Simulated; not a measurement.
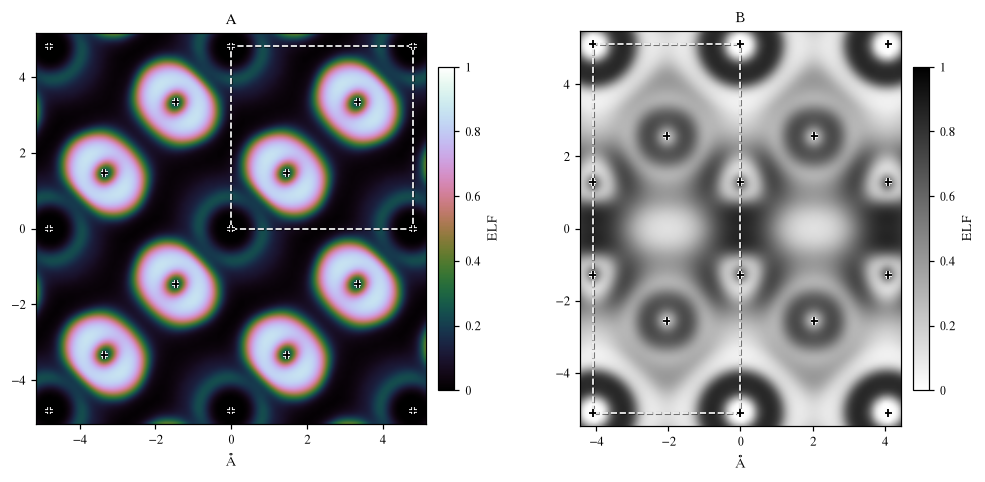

The electron localisation function of 2 systems, each on a plane through atoms (crosses mark nuclei in the plane).

Theory: DFT PBEsol, scalar-relativistic, plane waves, PAW.

System 1: LaSi$_{2}$Ir$_{2}$, the (100) plane of the conventional cell. Space group I4/mmm; started from the ThCr2Si2 prototype; computed without spin polarisation.

System 2: SnO$_{2}$, the (001) plane of the conventional cell. Space group P4₂/mnm; started from the rutile prototype; computed pressure about 6 GPa in this cell.

Which map belongs to which system?

Panel A is system 2, SnO$_{2}$: the plane holds Sn and O. Panel B is system 1, LaSi$_{2}$Ir$_{2}$: the plane holds La, Ir and Si. Si–Ir (2.41 Å): the ELF peaks at about 0.65 in the valence shell of Si, 0.9 Å from its nucleus, and is about 0.45 at the midpoint.

Of two timed runs behind this (PBEsol single point; inputs of 5 to 6 atoms), the shorter needed 6.2 s of wall time and the longer 6.7 s, on 8 threads of Arm Neoverse N1 or Arm Neoverse V2. The hosts were shared, and the program was a development build.
